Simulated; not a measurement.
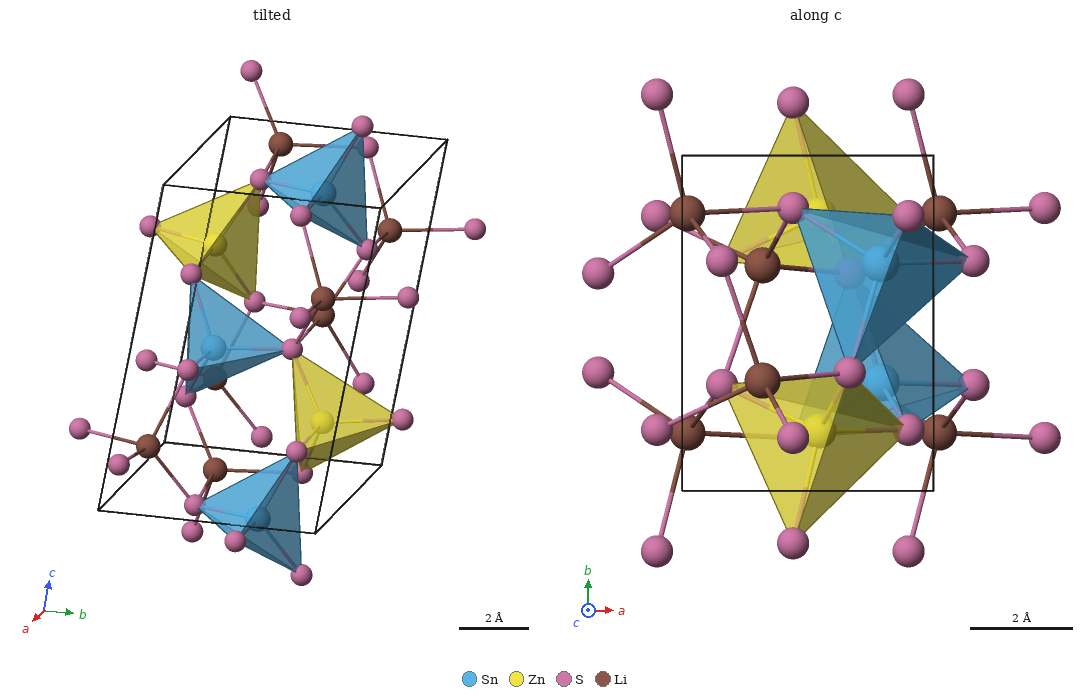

We look at a polyhedral model of the crystal slightly off an axis and along the c axis. Atoms at the boundary of the conventional unit cell (the box) are drawn once for each face, edge or corner they touch. Some atoms of the next cells are drawn as well.

Li2ZnSnS4, space group Pc (No. 7), a = 6.32 Å, b = 6.63 Å, c = 10.10 Å, α = 90.00°, β = 128.00°, γ = 90.00°.

Run with DFT, PAW plane waves, r2SCAN and these settings: a basis cut at 500 eV, k-points about 0.25 Å⁻¹ apart, Fermi-Dirac smearing of 0.052 eV, no spin polarisation.

> What is the band gap, if any?

An insulator at this level, with a gap of 3.47 eV on the k-mesh (the true edges may lie between mesh points, so the gap can be somewhat smaller).

> Give the pressure and its sign.

The computed pressure is 5.8 GPa (compressed: it would expand).

The picture shows a generated cell, made by putting these elements into a known structure type (the compound may or may not exist in this form); the geometry isn't optimised. It went into a calculation with the program.

At this level of theory the cell isn't at rest (compressed, at 6 GPa and force components up to 2.2 eV/Å), so its distances can differ from those at equilibrium, the more so the softer the solid.

The run behind this (16 atoms in its input) took 7.6 min on one thread (processor not recorded). The program was a development build.
